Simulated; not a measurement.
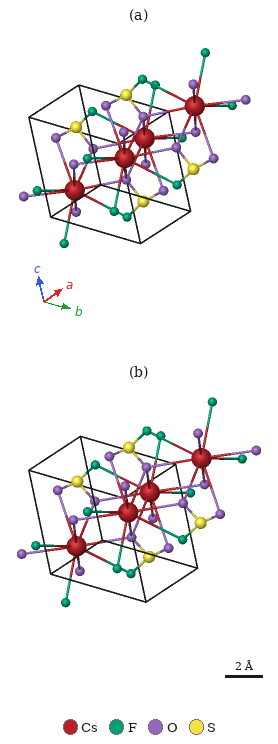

The structure of a crystal of CsSO₂F (a generated structure, set up in P2_1/m) before (top) and after (bottom) a relaxation, at one scale.

A ball-and-stick model of the cell of the calculation, reduced to other axes, repeated 2 × 1 × 1 with one cell outlined, seen from a free direction. Lengths and directions refer to the drawn axes.

The start is a swapped structure.

All numbers below come from an electronic-structure code, DFT, PAW plane waves, r2SCAN.

Input
```yaml
crystal:
  lattice:
    - [7.191491, 0.0, 0.0]
    - [0.0, 5.882944, 0.0]
    - [-1.430256, 0.0, 4.637609]
  atoms:
    - { symbol: Cs, position: [0.2854, 0.25, 0.1543] }
    - { symbol: Cs, position: [0.7146, 0.75, 0.8457] }
    - { symbol: F, position: [0.877, 0.25, 0.766] }
    - { symbol: F, position: [0.123, 0.75, 0.234] }
    - { symbol: O, position: [0.6976, 0.0422, 0.3319] }
    - { symbol: O, position: [0.3024, 0.5422, 0.6681] }
    - { symbol: O, position: [0.3024, 0.9578, 0.6681] }
    - { symbol: O, position: [0.6976, 0.4578, 0.3319] }
    - { symbol: S, position: [0.8305, 0.25, 0.4221] }
    - { symbol: S, position: [0.1695, 0.75, 0.5779] }
  symmetry: { tolerance: 0.0003 }
kpoints:
  mp_grid: { grid: [4, 4, 4], shift: [0, 0, 0] }
magnetization:
  spin_polarized: false
scf:
  occupations: { method: fermi_dirac }
  lower_state_search: "off"
hamiltonian:
  pseudopotentials: { kind: paw }
  xc: r2scan
basis:
  ecutwfc: 500
  fft_grid_basis: typed
relax:
  max_steps: 60
  cell: { p_target: 0.0 }
  f_tol: 0.03
output:
  forces: true
  stress: true
  eigenvalues: true
  bader: true
  populations: true
  elf: true
  write_potential: true
  volumetric_format: npy
  dos:
    e_range: [-12, 8]
    de: 0.05
    projected: { site_lists: { Cs: [Cs], F: [F], O: [O], S: [S] } }
checkpoint:
  read: saved_state
```

Launched with:
```bash
dft run input.yaml --threads 2 --pin off --max-ram 2560MiB --backend cpu --events-out ev --progress --plain --runs-dir out
```

Q: Summarise the run.

A: Over 8 accepted moves (9 points after the start) the energy falls by 99.9 meV per atom. The largest force component goes from 4.2 to 0.013 eV/Å. The pressure goes from 0.86 to 0.00 GPa. At 1 point the geometry stayed and the basis and grid were re-selected for the new cell (energy shift of 0.6 meV per atom at most each time). The largest moves relative to the cell, 0.13 Å, are those of O5, O6, O7 and O8. O8 goes along [−1 2 −2]. By element the largest moves are O 0.13 Å, S 0.09 Å, F 0.08 Å, Cs 0.03 Å. The volume changes by +13.5 %, with a 4.853 → 5.003 Å (+3.1 %), b 5.883 → 6.240 Å (+6.1 %), c 7.191 → 7.424 Å (+3.2 %), β 107.1° → 106.1°. Near-neighbour distances that change, for instance: Cs1–O5 3.085 → 3.285 Å, Cs1–O6 2.951 → 3.138 Å, F3–S9 1.603 → 1.778 Å, Cs1–F3 2.986 → 3.157 Å. Bond angles that change, for instance: O6–S10–O7 105.7° → 111.6°, Cs1–O6–S10 110.5° → 116.2°, Cs1–F4–Cs1 131.2° → 135.9°. The space group stays P2_1/m (No. 11).

Timing: the run behind this (10 atoms in its input) took 5.2 min of wall time on 2 threads of Arm Neoverse V1, with a peak memory of 1.1 GiB. The host was shared, so the time is rough. The program was a development build.
